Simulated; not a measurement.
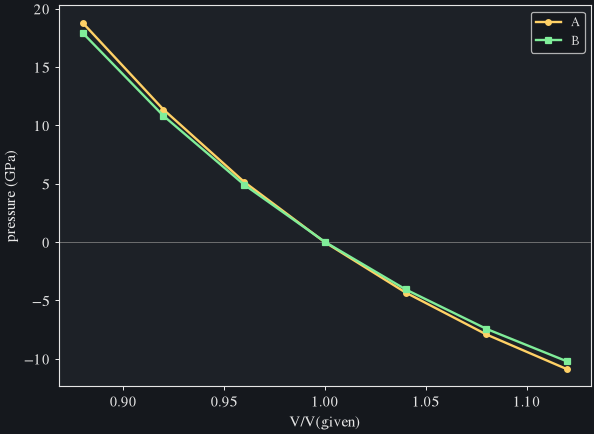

The figure shows the pressure against V/V(given), with one curve for each functional, for Ti (space group P6/mmm). The labels are replaced by letters. In alphabetical order the cases are: PBE; r2SCAN.

How it was computed, with an electronic-structure code: plane-wave DFT, scalar-relativistic PAW made under PBE with cores redone for the functional, no dispersion; the given relaxed cell is scaled uniformly, energy at zero smearing counts from the unscaled cell, pressure at the given Fermi-Dirac smearing is positive in compression. All runs: no spin polarisation.

smearing width 0.1 eV; k mesh 9×9×13.

Which letter stands for which functional?

A: r2SCAN; B: PBE.

Timing: 14 timed runs behind this (inputs of 3 atoms) took 5 to 31 s of wall time each (median 11 s), on one thread of Intel Xeon Platinum 8259CL (Skylake/Cascade Lake). The hosts were shared, and the program was a development build.
